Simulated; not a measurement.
## Run report: Ga2AsP, band-structure calculation

The run: band-structure calculation of Ga2AsP (R3m, 4 atoms in the cell). Method and program: DFT, PBE, plane waves, PAW, no spin polarisation.

The structure was built on a prototype by a generator; it need not be a known phase. The geometry comes from this level: r2SCAN. Figures and captions count atoms from 1; the log counts them from 0 in places.

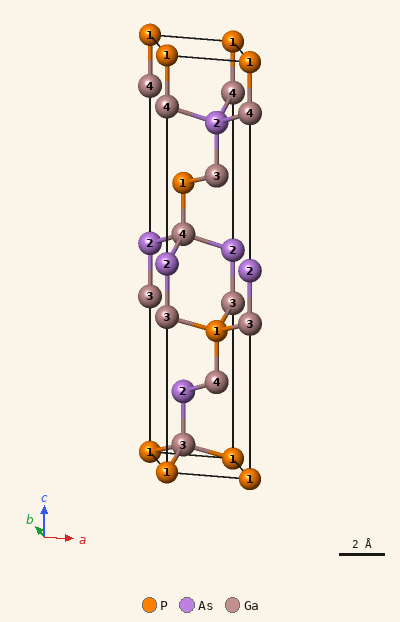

Fig. 1: The input geometry (ball-and-stick view of the cell 3 times as large as that of the calculation, set on its symmetry axes, seen slightly off an axis; atoms are numbered from 1 in the order of the input). Near neighbours in the crystal (not all of them lie inside the picture): P has 4 Ga at 2.36 to 2.39 Å; As has 4 Ga at 2.42 to 2.45 Å; Ga has 1 As at 2.45 Å and 3 P at 2.39 Å; Ga has 3 As at 2.42 Å and 1 P at 2.36 Å.

Results in brief:

```csv
quantity,value
outcome,converged
space group (tolerance 0.01 Å),R3m (160)
electrons treated,46
free energy,−13179.3491 eV
Fermi energy,8.225 eV
gap on the k-point mesh,1.00 eV
pressure,2.64 GPa
largest force (length of the vector),0.048 eV/Å
hardware,"2 threads of Arm Neoverse V1, 24 GiB of memory available, shared host"
wall time,16 s (CPU time 31 s)
peak memory,0.43 GiB
```

The input:
```yaml
crystal:
  lattice:
    - [1.9649260703, 1.1344505957, 6.4199613427]
    - [-1.9649260703, 1.1344505957, 6.4199613427]
    - [0.0, -2.2689011913, 6.4199613427]
  atoms:
    - { symbol: P, position: [-5.05146e-05, -5.05146e-05, -5.05146e-05] }
    - { symbol: As, position: [0.5001237222, 0.5001237222, 0.5001237222] }
    - { symbol: Ga, position: [0.6273892173, 0.6273892173, 0.6273892173] }
    - { symbol: Ga, position: [0.1225375751, 0.1225375751, 0.1225375751] }
kpoints:
  mp_grid: { grid: [8, 8, 8] }
  band_path:
    path:
      - [[0.0, 0.0, 0.0], [-0.5, -0.5, -0.5], [-0.5, -0.1874835203602, -0.8125164796398]]
      - [[-0.1874835203602, 0.1874835203602, -0.5], [1.48631824733e-16, 1.839713211937e-16, -0.5], [0.0, 0.0, 0.0], [9.348165754525e-17, 0.3437417601801, -0.3437417601801]]
      - [[-0.3437417601801, 1.251552392644e-16, -0.6562582398199], [-0.5, 1.462434780673e-16, -0.5], [0.0, 0.0, 0.0]]
    npoints: 10
hamiltonian:
  xc: pbe
scf:
  occupations: { method: fermi_dirac, width: 0.02 }
  n_extra_bands: 5
output:
  forces: true
  stress: true
  eigenvalues: true
  write_density: true
  write_potential: true
  elf: true
  volumetric_format: npy
```

Launch command:
```bash
dft run input.yaml --threads 2 --pin off --max-ram 2211MiB --backend cpu --events-out ev --progress --plain --runs-dir out
```

Log:
```
basis.fft_grid_basis auto: the FFT boxes are laid along the combinations [[1, -1, 0], [0, 1, 0], [0, -1, 1]] of the cell's own vectors, 3.930, 6.809 and 3.930 Å long. The dense box has 27×48×27 points. Along the cell's own vectors, as sized, it would have 48×48×48, 3.16 times as many. Of the 6 symmetry operations that the crystal satisfies within crystal.symmetry.tolerance (time reversal apart; of a slab, those that keep its plane) the dense box along the cell's own vectors carries 6, and the one as laid loses 4 of those. basis.fft_grid_basis: typed keeps the cell's own vectors: state it where this run's energies or levels are differenced outside the engine with another run's, or held beside a run that keeps those vectors. Those combinations have planes normal to reciprocal vector 3, as the cell's own vectors have. Each planar average written beside output.write_density, output.write_potential has a row for each plane of the box: 27. The volumetric files lie along those combinations, not along the cell's own vectors: a cube or XSF file states them, and fields.json those of NumPy files.
scf.n_extra_bands = 5 over 23 filled bands (N_el = 46.0): the run solves 28 bands
Engine: dft, aarch64-unknown-linux-gnu
Pseudopotentials: kind: paw
Pseudopotential: P, paw, valence charge 5, recommended cutoff 420 eV (normal), P.paw
Pseudopotential: As, paw, valence charge 15, recommended cutoff 420 eV (normal), As.paw
Pseudopotential: Ga, paw, valence charge 13, recommended cutoff 420 eV (normal), Ga.paw
Functional definition: PBE
  parameter kappa = 0.804
  parameter beta = 0.06672455060314922
  exchange = pbe_x(kappa = kappa, mu = beta*pi^2/3)
  correlation = pbe_c(beta = beta)
Crystal: 4 atoms, lattice volume = 85.865 Å³
Basis set: ecut = 420 eV, 1701 PW (Γ), FFT grids on a1−a2, a2, −a2+a3, exchange–correlation on 54×96×54 points (8 copies of the dense FFT grid, shifted against one another)
Bands: 28, of which v1, the nominal top of the filled ones, is band 23 counted from 1 (22 counted from 0)
Symmetry: 6 space group operations
Space group: R3m (ITA 160), of the structure as read, at distance tolerance 4.4e-5 Å
k-points: 65 of 512 (time reversal used)
Non-local potential: P, projectors of the file, l = 0: 2, l = 1: 2, l = 2: 2
Non-local potential: As, projectors of the file, l = 0: 2, l = 1: 2, l = 2: 3, l = 3: 1
Non-local potential: Ga, projectors of the file, l = 0: 2, l = 1: 2, l = 2: 3, l = 3: 1
PAW form: soft (Blöchl's): semilocal exchange-correlation on the pseudo side does not see the compensation charge
PAW one-centre angular grid: P, 110 points (default); XC on 64 Gauss nodes
PAW one-centre angular grid: As, 590 points (default); XC on 64 Gauss nodes
PAW one-centre angular grid: Ga, 590 points (default); XC on 64 Gauss nodes
Initial density: superposition of atomic densities (neutral atoms: chi_scale 0, normalization atom), corrected by the library's trained network
Initial wavefunctions: pseudopotential atomic-orbital guess
Functional: x = pbe(κ = 0.804, μ = 0.2195149727645171), c = pbe(β = 0.06672455060314922)
SCF iter   1: F=—  HF=-13179.351763 eV  |F-HF|=—  |Δ(HF+E_count)|=         —  Δρ=1.69e-3  dr2=4.38e-3  ethr=1.77e-3  ⟨swp⟩=6.8  Hψ=8174  notcnv=0
preconditioner: auto → Resta (q_TF=auto, 2.459 Å⁻¹)  ε∞=3.8  [insulator: Δε(μ)=1.000 eV  Ē_g=14.270 eV  σ=0.020 eV  W_gap=1.00  n_scr=22 (ndim 8)  ℏωp=24.0 eV  f_vac=0.045  D(μ)=0.00/eV (n_scr^D=0)  ε∞_Penn≈3.8]
SCF iter   2: F=—  HF=-13179.349137 eV  |F-HF|=—  |Δ(HF+E_count)|=   2.63e-3  Δρ=1.05e-3  dr2=1.05e-3  ethr=9.53e-6  ⟨swp⟩=2.3  Hψ=3807  notcnv=0  defer=64
SCF iter   3: F=—  HF=-13179.348986 eV  |F-HF|=—  |Δ(HF+E_count)|=   1.51e-4  Δρ=4.43e-4  dr2=3.07e-4  ethr=2.29e-6  ⟨swp⟩=2.0  Hψ=2651  notcnv=0  defer=64
SCF iter   4: F=—  HF=-13179.349040 eV  |F-HF|=—  |Δ(HF+E_count)|=   5.36e-5  Δρ=1.88e-4  dr2=3.98e-5  ethr=6.67e-7  ⟨swp⟩=2.0  Hψ=2272  notcnv=0  defer=64
SCF iter   5: F=—  HF=-13179.349074 eV  |F-HF|=—  |Δ(HF+E_count)|=   3.43e-5  Δρ=4.73e-5  dr2=2.90e-6  ethr=8.64e-8  ⟨swp⟩=2.0  Hψ=2930  notcnv=0  defer=64
SCF iter   6: F=—  HF=-13179.349078 eV  |F-HF|=—  |Δ(HF+E_count)|=   4.49e-6  Δρ=1.72e-5  dr2=3.60e-7  ethr=6.30e-9  ⟨swp⟩=2.2  Hψ=3282  notcnv=0  defer=64
SCF iter   7: F=-13179.349078 eV  HF=-13179.349078 eV  |F-HF|=6.93e-8  |Δ(HF+E_count)|=   1.16e-7  Δρ=7.01e-6  dr2=3.25e-8  ethr=2.17e-10  ⟨swp⟩=13.3  Hψ=17154  notcnv=0
SCF 1 converged in 7 iterations: F = -13179.349078 eV  dr2 = 3.25e-8
  greatest PAW one-centre occupation: 0.999 electrons in one spin orbital (limit 2), on the As atom at site 1 (counted from 0), in its partial waves of l = 2
NSCF: frozen V_eff on 73 k-points
SCF converged after 7 iterations
Free energy (F): -13179.349078 eV
Harris-Foulkes:  -13179.349078 eV  (|F-HF|=6.93e-8)
Internal energy: -13179.349078 eV  (E = F + TS)
E sigma→0 (E₀):  -13179.349078 eV
Fermi energy:    8.224998 eV
--- Per-component energies (eV) ---
  E_band       = -373.666855
  E_kinetic    = 405.507202
  E_local      = -6388.015938  (includes V_loc(G=0)·N_el)
  E_nonlocal   = 212.987419
  E_hartree    = 3125.432731
  E_xc         = -279.143861
  E_vxc        = -256.393988  (∫ρ·V_xc dr)
  E_paw        = -6382.679260  (= ΣΔE_a)
  E_vpaw       = -598.615892  (= ΣTr[D̂ρ^β])
  E_aug_tail   = -0.000229  (compensation charges beyond the density's cutoff)
  E_ewald      = -3873.437143
  E_smearing   = -0.000000  (= −TS)
  E_closure    = -0.000000  (closes the sum)
  Σ components = -13179.349078   (vs F -13179.349078, Δ=0.00e0)
--- Forces (eV/Å), atoms counted from 1 ---
  atom   1  P      0.00000000    -0.00000000    -0.01888025
  atom   2  As    -0.00000000     0.00000000     0.02325586
  atom   3  Ga    -0.00000000     0.00000000     0.04380382
  atom   4  Ga    -0.00000000    -0.00000000    -0.04819030
  max |Σ_I F_I| component: 1.09e-5 eV/Å
--- Stress (GPa, compression-positive) ---
        2.636988       0.000000      -0.000000
        0.000000       2.636988       0.000000
       -0.000000       0.000000       2.638082
  P = ⅓ Tr σ = 2.6374 GPa (26.374 kbar)
--- Band table (eV; the first three rows and the last of 65) ---
  k-point 0: bands = ["-27.2929", "-27.2894", "-27.2894", "-27.2794", "-27.2794", "-7.1511", "-7.0877", "-7.0877", "-7.0169", "-7.0169", "-6.9900", "-6.9420", "-6.9420", "-6.8675", "-6.8675", "-4.9666", "-3.0423", "1.0078", "6.4237", "6.4237", "7.6086", "7.7190", "7.7190", "8.7152", "8.9826", "11.3914", "11.3914", "11.4766"]
  k-point 1: bands = ["-27.2927", "-27.2895", "-27.2893", "-27.2794", "-27.2792", "-7.1512", "-7.0938", "-7.0830", "-7.0192", "-7.0156", "-6.9899", "-6.9456", "-6.9377", "-6.8704", "-6.8675", "-4.7901", "-2.9254", "1.1147", "5.3129", "6.1510", "6.2156", "7.2965", "7.3145", "9.7422", "10.0422", "11.2061", "11.9442", "11.9611"]
  k-point 2: bands = ["-27.2924", "-27.2896", "-27.2891", "-27.2794", "-27.2788", "-7.1560", "-7.1050", "-7.0723", "-7.0240", "-7.0117", "-6.9971", "-6.9445", "-6.9279", "-6.8767", "-6.8665", "-4.2864", "-2.6281", "1.2922", "3.9040", "4.2655", "5.8062", "6.4872", "6.5950", "10.0636", "10.4929", "11.2822", "12.9516", "13.0751"]
  k-point 64: bands = ["-27.2929", "-27.2894", "-27.2894", "-27.2794", "-27.2794", "-7.1430", "-7.0862", "-7.0862", "-7.0146", "-7.0146", "-7.0044", "-6.9452", "-6.9452", "-6.8682", "-6.8682", "-4.3662", "-4.0825", "3.4866", "3.7669", "6.6607", "6.6607", "7.2691", "7.2691", "9.1905", "9.6552", "12.0569", "12.0569", "12.5458"]
```

File rho_z.tsv:
```
# z_ang	rho[e/angstrom^3]
# format = dft-planar-average/11
# lattice	1.964926070	1.134450596	6.419961343
# lattice	-1.964926070	1.134450596	6.419961343
# lattice	0.000000000	-2.268901191	6.419961343
# sites	4
# site	15	0.000000000	-0.000000000	-0.000972905
# site	33	0.000000000	0.000000000	9.632324889
# site	31	0.000000000	0.000000000	12.083443566
# site	31	0.000000000	0.000000000	2.360059486
0.000000	3.291609e-1
0.252189	4.732784e-1
0.504378	6.716580e-1
0.756566	8.113242e-1
1.008755	7.784331e-1
1.260944	6.037963e-1
1.513133	4.205472e-1
1.765322	3.103857e-1
2.017511	2.735384e-1
2.269699	2.936203e-1
2.521888	3.715832e-1
2.774077	5.098637e-1
3.026266	6.815823e-1
3.278455	8.323467e-1
3.530643	9.290128e-1
3.782832	9.903806e-1
4.035021	1.024371e0
4.287210	9.686641e-1
4.539399	7.840763e-1
4.791588	5.497019e-1
5.043776	3.735680e-1
5.295965	2.829258e-1
5.548154	2.463850e-1
5.800343	2.326469e-1
6.052532	2.286025e-1
6.304720	2.340092e-1
6.556909	2.591276e-1
```

File v_z.tsv:
```
# z_ang	v_es[eV]	v_tot[eV]
# format = dft-planar-average/11
# xc	pbe
# density_cutoff_ev	1680
# datasets	P=:simpson_from_first_knot:soft	As=:simpson_from_first_knot:soft	Ga=:simpson_from_first_knot:soft
# lattice	1.964926070	1.134450596	6.419961343
# lattice	-1.964926070	1.134450596	6.419961343
# lattice	0.000000000	-2.268901191	6.419961343
# sites	4
# site	15	0.000000000	-0.000000000	-0.000972905
# site	33	0.000000000	0.000000000	9.632324889
# site	31	0.000000000	0.000000000	12.083443566
# site	31	0.000000000	0.000000000	2.360059486
0.000000	2.643946e0	-6.761434e0
0.252189	2.606903e0	-6.868249e0
0.504378	2.886024e0	-6.604551e0
0.756566	3.447069e0	-6.023891e0
1.008755	4.192585e0	-5.251232e0
1.260944	4.943612e0	-4.465169e0
1.513133	5.471214e0	-3.880601e0
1.765322	5.700899e0	-3.569888e0
2.017511	5.800555e0	-3.382902e0
2.269699	5.950579e0	-3.188374e0
2.521888	6.122202e0	-3.036445e0
2.774077	6.207830e0	-3.015771e0
3.026266	6.168554e0	-3.161342e0
3.278455	6.032507e0	-3.429667e0
3.530643	5.814142e0	-3.765433e0
3.782832	5.530272e0	-4.122167e0
4.035021	5.243251e0	-4.426773e0
4.287210	5.041771e0	-4.593246e0
4.539399	5.012991e0	-4.551871e0
4.791588	5.193240e0	-4.288996e0
5.043776	5.497122e0	-3.890020e0
5.295965	5.682071e0	-3.588902e0
5.548154	5.538846e0	-3.620068e0
5.800343	5.048550e0	-4.045390e0
6.052532	4.348082e0	-4.749594e0
6.304720	3.604541e0	-5.565565e0
6.556909	2.991308e0	-6.298146e0
```

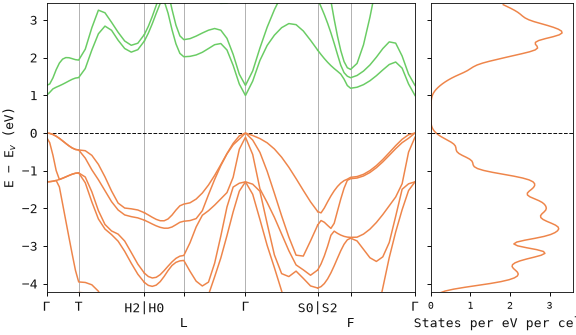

Fig. 2: Band structure along Γ–T–H2|H0–L–Γ–S0|S2–F–Γ and density of states (the curve is built from the levels of the k mesh with Gaussians 0.3 eV wide, which also blur the band edges), with energies from the valence-band top. There is a gap of 1.00 eV on this path, direct, at Γ.

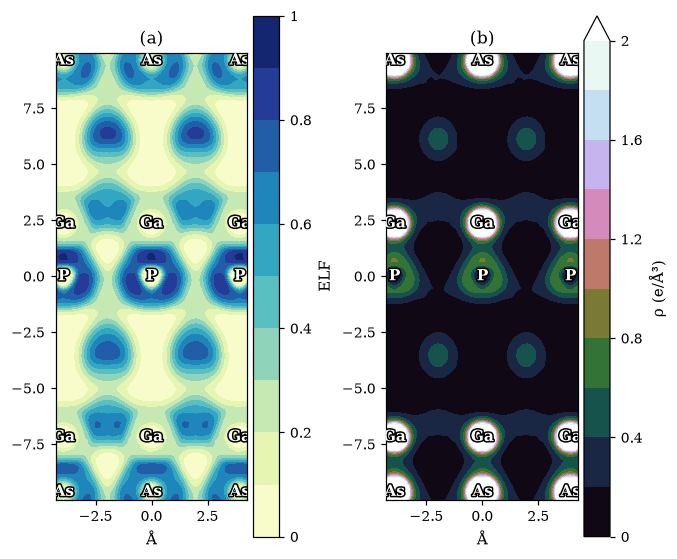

Fig. 3: (a) ELF; (b) valence charge density (pseudo) on the (100) plane of the conventional cell. The section cuts through P, As and Ga sites. Ga–P (2.36 Å): ρ at the midpoint is about 0.55 e/Å³; the ELF peaks at about 0.90 between the atoms, which marks a covalent bond. Away from the nuclei the density in this plane falls to 0.02 e/Å³ at its lowest. The fields are those of the smooth PAW valence density.

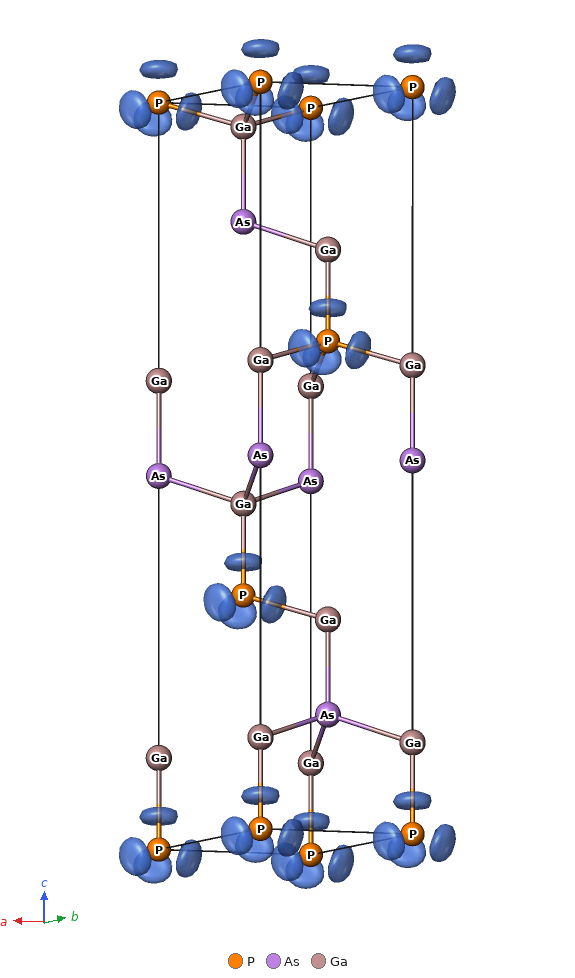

Fig. 4: Isosurface of the electron localisation function at 0.85 (blue), seen at an oblique angle. Core shells and regions of very low density are left out. Sticks mark near contacts. The outline is the cell set on symmetry axes. The ELF exceeds this value in twelve lobes of the valence shell of P pointing towards Ga, counted in one cell of 12 atoms.  Values along the shortest contacts: Ga–As (2.42 Å): the ELF peaks at about 0.80 between the atoms (localised, shared-pair bonding).
